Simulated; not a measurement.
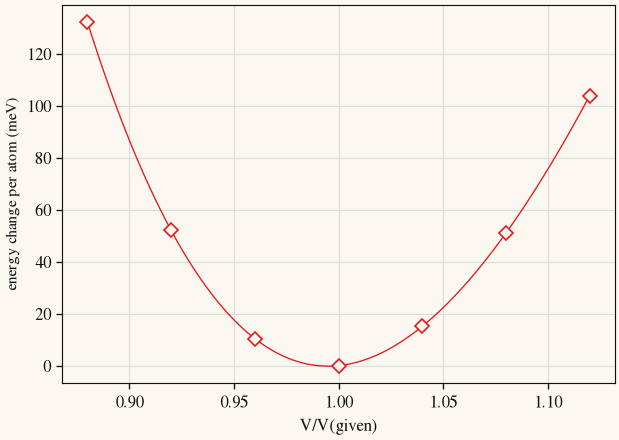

Plotted: energy change per atom against V/V(given) for Nb, space group Pm-3m (No. 221).

Structure:
```
Nb
1.0
     2.73753    0.00000    0.00000
     0.00000    2.73753    0.00000
     0.00000    0.00000    2.73753
Nb
1
Direct
  0.00000 0.00000 0.00000
```

Method: plane-wave DFT, scalar-relativistic PAW made under PBE with cores redone for the functional, no dispersion; the given relaxed cell is scaled uniformly, energy at zero smearing counts from the unscaled cell, pressure at the given Fermi-Dirac smearing is positive in compression. Level: RPBE, no spin polarisation.

wave cutoff 420 eV; smearing width 0.1 eV; k mesh 13×13×13.

V(given) is 20.52 Å³/atom.

This calculation gives: equilibrium volume 20.41 Å³/atom and bulk modulus 127 GPa.

Now the level changes from RPBE to LDA, each curve being scaled from that level's own relaxed cell. Predict the effect.

The equilibrium volume falls from 20.41 to 18.87 Å³/atom (−7.5 %) and the bulk modulus rises from 127 to 153 GPa (+20 %). As usual, the local density approximation binds more tightly than this gradient-corrected functional.

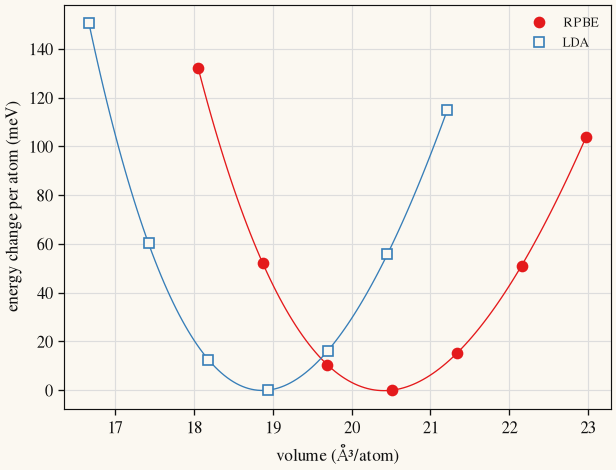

The two results together.

V0 and the bulk modulus come from third-order Birch–Murnaghan fits.

Run times: 14 timed runs behind this needed 0.48 to 1.4 s of wall time each (median 0.69 s), on 2 threads of Arm Neoverse V1 (where recorded). Some hosts were shared, so the times are rough. The program was a development build.
